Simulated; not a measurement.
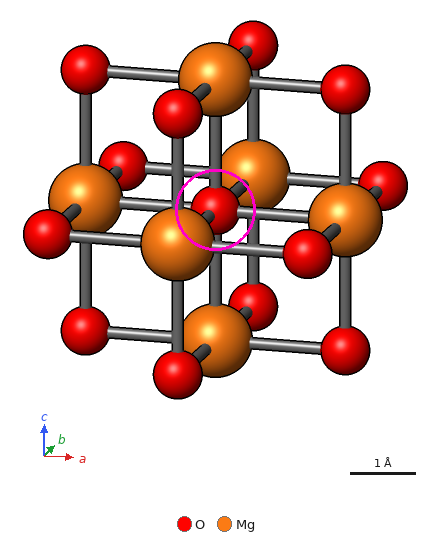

Perfect MgO. A ball-and-stick model of the atoms within 3.3 Å of one point, seen slightly off an axis.

Computed with an electronic-structure code, DFT, PBEsol, PAW, plane waves. (plane-wave cutoff 420 eV; k-point mesh 1 × 1 × 1; mesh shifted by (0.25, 0.25, 0.25); no spin polarisation) Fermi-Dirac smearing of 0.01 eV. A uniform background neutralises the charged cell. The axes drawn are those of the host's conventional cell.

An oxygen atom is replaced by magnesium at the ringed place, in charge state +2. The supercell has 64 sites, and the atoms are relaxed at the host's cell.

Predict the relaxed surroundings of the defect.

In the host the O atom has 6 Mg at 2.11 Å; the Mg atom ends with 3 O at 1.96 Å, 3 Mg at 2.24 Å. Of the host's atoms, a magnesium atom moves furthest from its site, by 0.52 Å. The Mg atom itself moves about 1.32 Å from where it was put, the exact value depending on how a shift of the host is counted.

The relaxed defect, seen from the same direction:

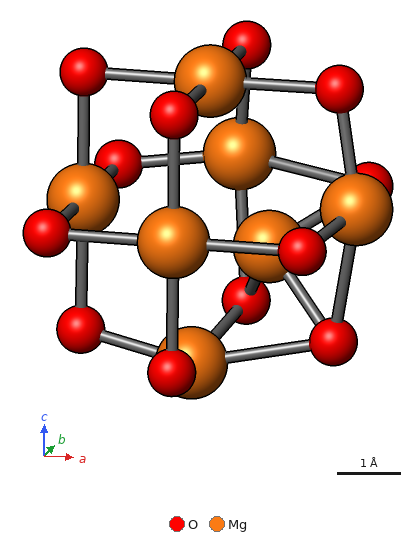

Limits of the set-up: the periodic images lie only 8.4 Å apart, so the values are limited by the cell's size; the cell is charged, on a uniform background, and energies carry no finite-size correction.

The PBEsol relaxation behind this (64 atoms in its input) took 8.3 s (wall time) on one NVIDIA GB300 GPU, with 8 threads of Arm Neoverse V2. Launch command: `dft run in.yaml --threads 8 --pin off --max-ram 118750MiB --runs-dir r --events-out ev --progress --plain --backend cuda --devices 0,`. The machine was shared with other jobs. The program was a development build.
